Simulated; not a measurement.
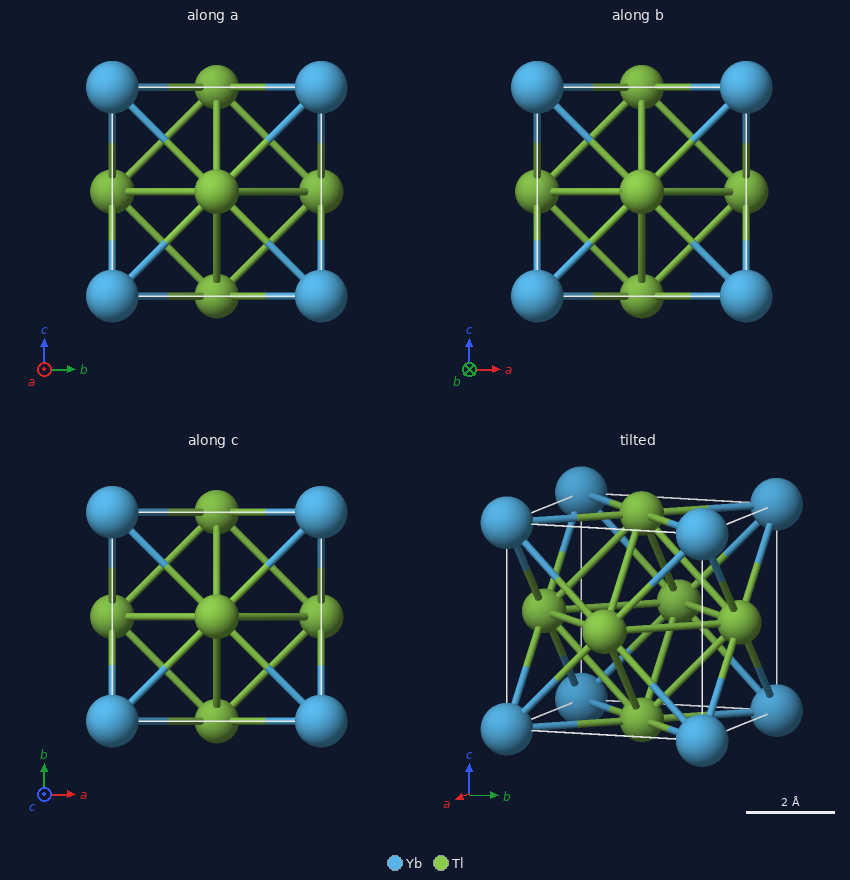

Structure drawing (ball-and-stick), viewed along the a axis, along the b axis, along the c axis and slightly off an axis. The frame is the conventional unit cell; atoms at its boundary are shown with their periodic copies.

Lattice parameters: a = 4.763 Å, b = 4.763 Å, c = 4.763 Å, α = 90.00°, β = 90.00°, γ = 90.00°.

> Write down what is shown as a table of Wyckoff sites.

Space group Pm-3m (No. 221).
```json
{"atom": "Yb", "site": "1a", "x": "0.0000", "y": "0.0000", "z": "0.0000"}
{"atom": "Tl", "site": "3c", "x": "0.0000", "y": "0.5000", "z": "0.5000"}
```

The cell started as a structure type filled with these elements by a generator (whether the compound takes this form wasn't checked). This is the structure after a relaxation with DFT r2SCAN, scalar-relativistic, plane waves, PAW.

The r2SCAN cell relaxation behind this (4 atoms in its input) took 5.6 s on 8 threads of Arm Neoverse V1, with a peak memory of 0.8 GiB. The host was shared with other jobs. The program was a development build.
